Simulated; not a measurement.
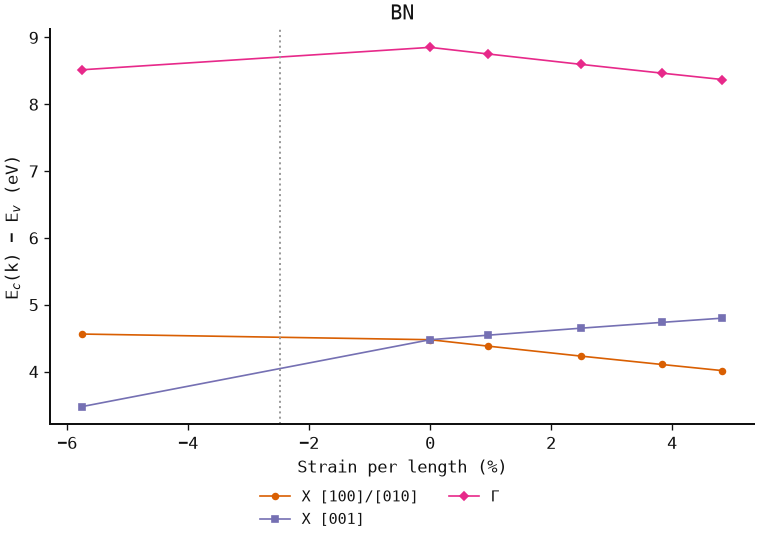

Lowest conduction level at each named k point, counted from the valence-band top at Γ. One run is left out (dotted line).

System: zincblende BN, space group F-43m (No. 216), 2 atoms in the primitive cell, relaxed with r2SCAN; unstrained, cubic a = 3.610 Å. The cell is strained along z with the other two lengths held; symmetry fixes the atoms. Points keep the names of the unstrained cell; those that the strain makes unlike carry their directions on the cubic axes x, y, z. Level of theory: PBE, built-in PAW set, no spin polarisation, no spin-orbit coupling, 12×12×12 k mesh, 420 eV cutoff, Fermi-Dirac smearing of 0.02 eV.

```csv
strain,X [100]/[010] (eV),X [001] (eV),Γ (eV)
−5.75 %,4.56,3.48,8.52
0 %,4.48,4.48,8.85
+0.96 %,4.38,4.54,8.75
+2.5 %,4.23,4.65,8.60
+3.83 %,4.11,4.74,8.47
+4.83 %,4.01,4.80,8.37
```

> Estimate the values at −2.49 %.

Fits through the other points give 4.56 eV at X [100]/[010], 4.11 eV at X [001] and 8.79 eV at Γ (parabolas). The run itself gives 4.49, 4.05 and 8.70 eV; the largest miss is 0.09 eV, at Γ.

> How does the strain split the X points of the conduction band?

Unstrained, the X points are equivalent. At −5.75 % the lowest conduction level is 3.48 eV at X [001] and 4.56 eV at X [100]/[010] above the valence top, a splitting of 1.08 eV, or 189 meV for each 1 % of strain on average.

The strain splits the threefold valence top at Γ, and levels count from its highest part. LDA, GGA and most meta-GGA functionals understate gaps. The usual form of BN is layered hexagonal.

Run times: 7 timed runs behind this (PBE single point; inputs of 2 atoms) needed 0.46 to 2.4 s of wall time each (median 0.91 s), on 4 threads of Intel Xeon at 2.5 GHz (Skylake/Cascade Lake), where recorded. Launch command of the longest: `dft run input.yaml --threads 4 --pin off --max-ram 4608MiB --backend cpu --events-out ev --progress --plain --runs-dir out`. Some hosts were shared, so the times are rough. The program was a development build.
